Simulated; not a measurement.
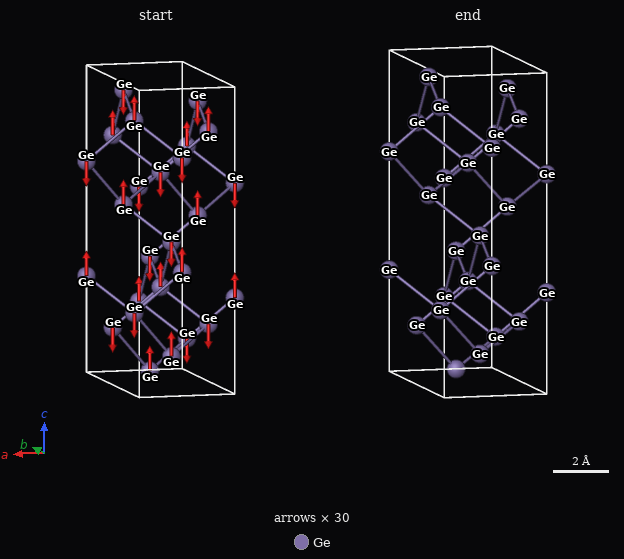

The structure of crystalline Ge (a generated structure, set up in Fddd) (coarse preliminary run) before (left) and after (right) a relaxation, at one scale. The red arrows give the displacements (the part carried along by the change of the cell is left out), 30 times their true length.

A ball-and-stick model of the conventional cell (4 times the calculation's cell), seen from a free direction. Lengths and directions refer to the drawn axes.

These are results of DFT PBE, scalar-relativistic, plane waves, PAW, not measurements.

Input file:
```yaml
crystal:
  lattice:
    - [0.0, 3.64579688, 5.6916285]
    - [1.82402104, 0.0, 5.6916285]
    - [1.82402104, 3.64579688, 0.0]
  atoms:
    - { symbol: Ge, position: [0.56323105, 0.56323105, 0.93676895] }
    - { symbol: Ge, position: [0.31323105, 0.31323105, 0.68676895] }
    - { symbol: Ge, position: [0.68676895, 0.68676895, 0.31323105] }
    - { symbol: Ge, position: [0.93676895, 0.93676895, 0.56323105] }
basis:
  ecutwfc: 420
kpoints:
  mp_grid: { grid: [6, 6, 6] }
hamiltonian:
  xc: pbe
scf:
  occupations: { method: gaussian, width: 0.1 }
  lower_state_search: "off"
output:
  forces: true
  stress: true
  eigenvalues: true
relax:
  adjacent_minimum: "off"
  f_tol: 0.04
  max_steps: 70
  cell: { stress_tol: 0.4 }
```

Run as
```bash
dft run input.yaml --threads 1 --pin off --max-ram 2560MiB --backend cpu --events-out ev --progress --plain --runs-dir out
```

Describe what moved and what it gained.

Answer. The largest moves relative to the cell, 0.032 Å, are those of Ge1, Ge2, Ge3 and Ge4. Ge4 goes along −c. Cell: a 3.648 → 3.910 Å (+7.2 %), b 7.292 → 7.621 Å (+4.5 %), c 11.383 → 11.905 Å (+4.6 %). Volume +17.2 %. Some distances before and after: Ge1–Ge4 2.324 → 2.507 Å, Ge1–Ge3 2.476 → 2.562 Å. Among the angles between lasting bonds that change: Ge4–Ge2–Ge4 110.8° → 113.4°. The space group stays Fddd (No. 70). After 3 accepted moves (5 points after the start) the energy has fallen by 0.638 eV per cell of the calculation. Largest force component: 1.2 eV/Å at the start, 0.0082 eV/Å at the end. Pressure: 15.23 GPa at the start and 0.11 GPa at the end. The line search rejected the trial step at point 3 of the run, counted from 0. At 1 point the geometry stayed and the basis and grid were re-selected for the new cell (energy shift of 6.0 meV per cell of the calculation at most each time). Cost: 39 s on 1 thread of Arm Neoverse V2 (shared host), peak memory 0.42 GiB.
